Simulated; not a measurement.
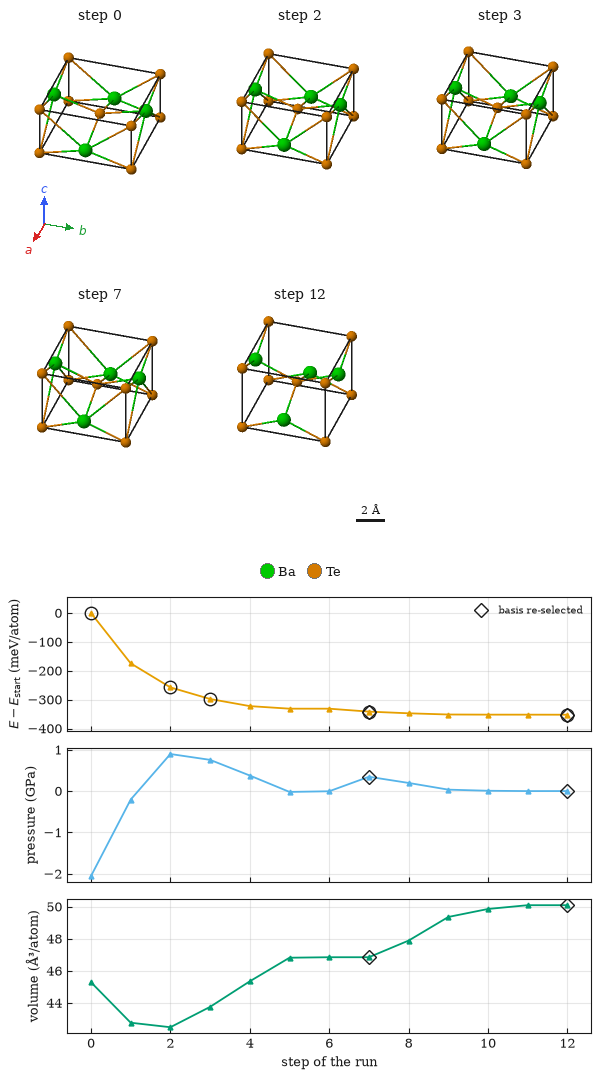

Frames of a relaxation of a crystal of BaTe (a generated structure, set up in I-4m2), marked on the history of the run. The picture is a ball-and-stick view of the conventional cell (2 times the calculation's cell), seen from a free direction. Lengths and directions refer to the drawn axes.

Level of theory: DFT PBE, scalar-relativistic, plane waves, PAW. (plane-wave cutoff 420 eV; k-point mesh 10 × 10 × 10; occupations gaussian; smearing width 0.01 eV; no spin polarisation; cell and atoms relaxed; force threshold 0.01 eV/Å; at most 80 steps)

What happens along the run?

The atoms keep their places relative to the cell (all moves are under 0.005 Å). The volume changes by +10.6 %, with a = b 6.923 → 6.264 Å (−9.5 %), c 3.779 → 5.107 Å (+35.1 %). Near-neighbour distances that change, for instance: Ba–Te 4.474 → 4.947 Å, Ba–Te 3.588 → 3.382 Å. Among the angles between lasting bonds that change: Te–Ba–Te 149.5° → 135.6°, Ba–Te–Ba 149.5° → 135.6°, Te–Ba–Te 94.0° → 98.2°. The space group stays I-4m2 (No. 119). Over 10 accepted moves (12 points after the start) the energy falls by 352 meV per atom. All forces vanish by symmetry, so only the cell relaxes. Pressure: −2.05 GPa at the start and 0.00 GPa at the end. At 2 points the geometry stayed and the basis and grid were re-selected for the new cell (energy shift of 10.1 meV per atom at most each time). The run took 13 min on 1 thread of AMD EPYC (Zen 3) (shared host), peak memory 0.54 GiB. Energy changes below include the shifts from bases selected anew. From step 0 to 2: volume −6.2 %, energy −258 meV per atom. From step 2 to 3: volume +3.0 %, energy −40.2 meV per atom. From step 3 to 7: volume +7.1 %, energy −43.7 meV per atom. From step 7 to 12: volume +6.9 %, energy −10.7 meV per atom.

```
step  E − E(0), meV/atom  pressure, GPa  volume, Å³/atom                      note
   0                0.00          -2.05           45.290                          
   1             -174.30          -0.20           42.768                          
   2             -257.52           0.90           42.487                          
   3             -297.75           0.76           43.757                          
   4             -322.39           0.38           45.349                          
   5             -331.27          -0.02           46.820                          
   6             -331.32           0.00           46.850                          
   7             -341.45           0.35           46.850  same geometry, new basis
   8             -347.28           0.20           47.887                          
   9             -351.46           0.04           49.360                          
  10             -351.96           0.01           49.858                          
  11             -352.01           0.00           50.093                          
  12             -352.19           0.00           50.093  same geometry, new basis
```
